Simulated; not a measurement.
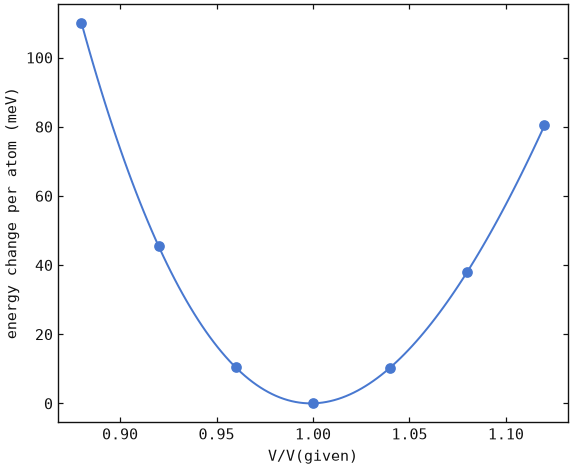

The picture above shows the energy change per atom against V/V(given).

Method: plane-wave DFT, scalar-relativistic PAW made under PBE with cores redone for the functional, no dispersion; the given relaxed cell is scaled uniformly, energy at zero smearing counts from the unscaled cell, pressure at the given Fermi-Dirac smearing is positive in compression. Level: BLYP, no spin polarisation.

For which of these solids was it computed?
A. Zr, P6_3/mmc (No. 194), 24.2 Å³/atom
B. Ge, Im-3m (No. 229), 21.5 Å³/atom
C. Hg, Fm-3m (No. 225), 153.9 Å³/atom

A, Zr: energy change per atom from 0 meV to 110 meV, V0 24.17 Å³/atom, B0 85.8 GPa. The others give: Hg, energy change per atom from −3.86 meV to 5.01 meV; Ge, energy change per atom from 0.00 meV to 51.27 meV, V0 21.38 Å³/atom, B0 48.5 GPa.

For Hg, limits of the calculation: no dispersion: the cell expands far past the measured one; the volumes run don't bracket the minimum of the energy, so any equilibrium value is extrapolated.

Run times: 21 timed runs behind this (BLYP equation of state) took 0.67 to 7 s of wall time each (median 1.3 s), on 2 threads of Arm Neoverse V1 (where recorded). Some hosts were shared with other jobs. The program was a development build.
